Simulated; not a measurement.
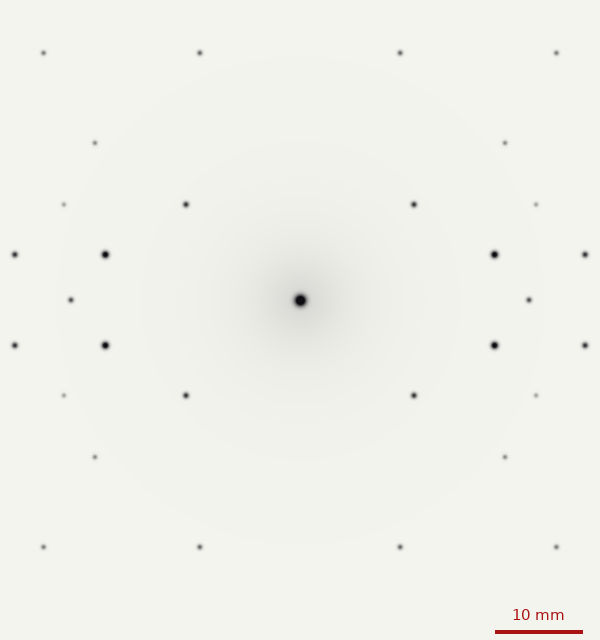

Simulated X-ray rotation photograph: Fe Kα radiation (λ = 1.9373 Å), cylindrical film of radius 30.0 mm unrolled, rotation axis vertical and normal to the beam, kinematic intensities without Lorentz or polarisation factors, the film spanning ±63° about the beam; spots down to d = 1.77 Å.

Measure the layer lines and find the identity period along the axis.

Answer. The first layer line lies 5.2 mm from the equator, so tan ν = 0.174, sin ν = 0.172 and the period is λ/sin ν = 11.27 Å. Further lines follow at 11.0, 18.1, 28.4 mm.

The crystal is P, space group Cmce (No. 64), a = 3.310 Å, b = 11.271 Å, c = 4.559 Å. Structure: the end point of a relaxation with the program, DFT PBE, scalar-relativistic, plane waves, PAW; the starting structure was generated, so it need not be a known form of this composition.

About which axis was it rotated?

Answer. About [010], whose length in the conventional cell is 11.271 Å.

The PBE cell relaxation behind this (4 atoms in its input) took 2.5 min of wall time on one thread (processor not recorded). The program was a development build.
